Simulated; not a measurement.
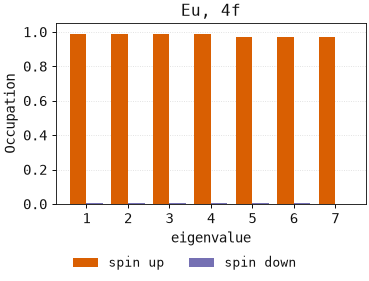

Eigenvalues of the local occupation matrix of the f shell (Löwdin-orthogonalised atomic projectors).

This input was run:

```
crystal:
  lattice:
    - [0.0, 3.09926275, 3.09926275]
    - [3.09926275, 0.0, 3.09926275]
    - [3.09926275, 3.09926275, 0.0]
  atoms:
    - { symbol: Eu, position: [0.5, 0.5, 0.5], spin: 7.0 }
    - { symbol: Se, position: [0.0, 0.0, 0.0] }
basis:
  ecutwfc: 420
kpoints:
  mp_grid: { grid: [6, 6, 6] }
hamiltonian:
  xc: pbesol
scf:
  occupations: { method: gaussian, width: 0.1 }
  lower_state_search: "off"
output:
  forces: true
  stress: true
  eigenvalues: true
  populations: true
  hubbard: { sites: [{ species: Eu, l: f }] }
magnetization:
  spin_polarized: true
```

Launched with:
```bash
dft run input.yaml --threads 8 --pin off --max-ram 14336MiB --backend cpu --events-out ev --progress --plain --runs-dir out
```

**What configuration do these occupations show?**

Counting eigenvalues over 0.6 as filled, Eu has 7 filled f states (f⁷), 7 up and 0 down; the eigenvalues sum to 6.9.

The run may have settled in a state above the lowest, so this need not be the ground state. The k mesh is coarse for this system. Spin-orbit coupling is left out, which matters for Eu. Open shells can settle in several states, and this one need not be the lowest.

The PBEsol single point behind this (2 atoms in its input) needed 1.4 s on 8 threads of Intel Xeon Platinum 8375C (Ice Lake), with a peak memory of 0.44 GiB. The host was shared with other jobs. The program was a development build.
